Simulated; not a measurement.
## Electronic structure of Pt$_{3}$Se$_{2}$ in real space

```xyz
5
Lattice="4.9155 0.0000 0.0000 0.0000 4.9155 0.0000 0.0000 0.0000 4.7252" Properties=species:S:1:pos:R:3 pbc="T T T"
Pt    0.0000    0.0000    2.3626
Pt    0.0000    2.4578    0.0000
Pt    2.4578    0.0000    0.0000
Se    0.0000    2.4578    2.3626
Se    2.4578    0.0000    2.3626
```

Space group P4/mmm; a structure generated by program, which may or may not match a known phase.

All numbers below come from an electronic-structure code, DFT PBE, scalar-relativistic, plane waves, PAW.

Core electrons are frozen (PAW), and the valence fields are smoothed inside the atomic spheres.

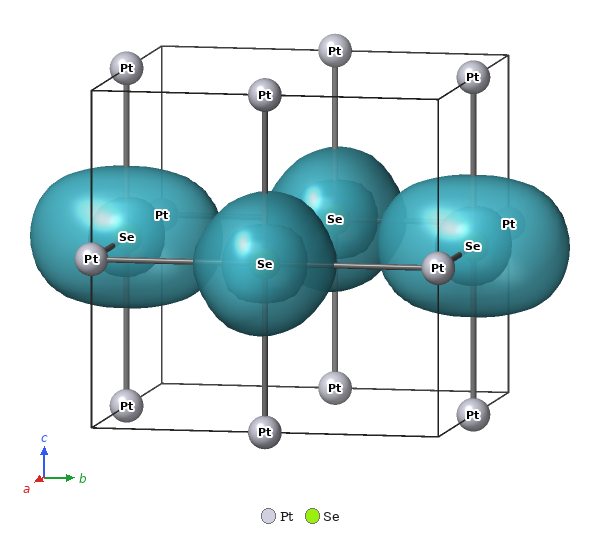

Figure 1. Isosurface of the ELF at 0.65 (cyan), seen slightly off an axis. Only the valence region is drawn (cores and ρ < 0.01 e/Å³ removed). Sticks mark near contacts.

What do the ELF domains correspond to?

The ELF exceeds this value in two regions wrapped around Se (the valence shell of each), counted in one cell of 5 atoms. Any copies at cell faces, edges or corners count once. Profiles from the grid: Pt–Se (2.36 Å): the ELF is about 0.40 at the midpoint. Pt–Se (2.46 Å): the ELF is about 0.40 at the midpoint.

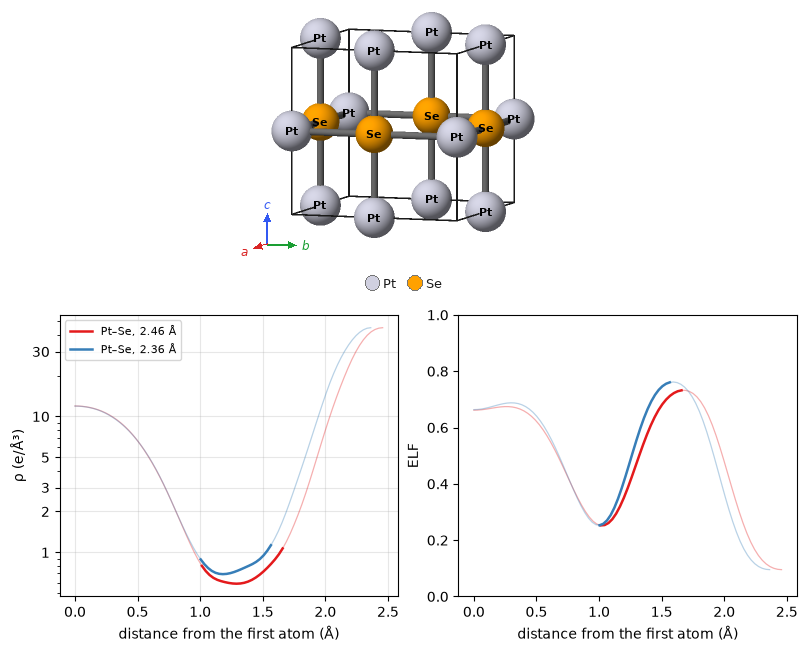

Figure 2. Valence charge density (pseudo) and ELF along straight lines between neighbouring atoms. Thin, pale parts lie inside the atomic spheres. The structure is drawn too.

What can be read from the curves?

Pt–Se (2.46 Å): ρ at the midpoint is about 0.6 e/Å³; the ELF is about 0.40 at the midpoint.
Pt–Se (2.36 Å): ρ is about 0.69 e/Å³ halfway; the ELF is about 0.40 at the midpoint.

Metal or insulator at this level of theory?

It has no gap at the Fermi level in this calculation; for some compounds with open d or f shells that is a failure of the functional, or of the magnetic order tried, and not a property.

The PBE cell relaxation behind this (5 atoms in its input) took 4.2 min on one thread of Arm Neoverse N1, with a peak memory of 0.59 GiB. Command: `dft run input.yaml --threads 1 --pin off --max-ram 2560MiB --backend cpu --events-out ev --progress --plain --runs-dir out`. The host was shared, and the program was a development build.
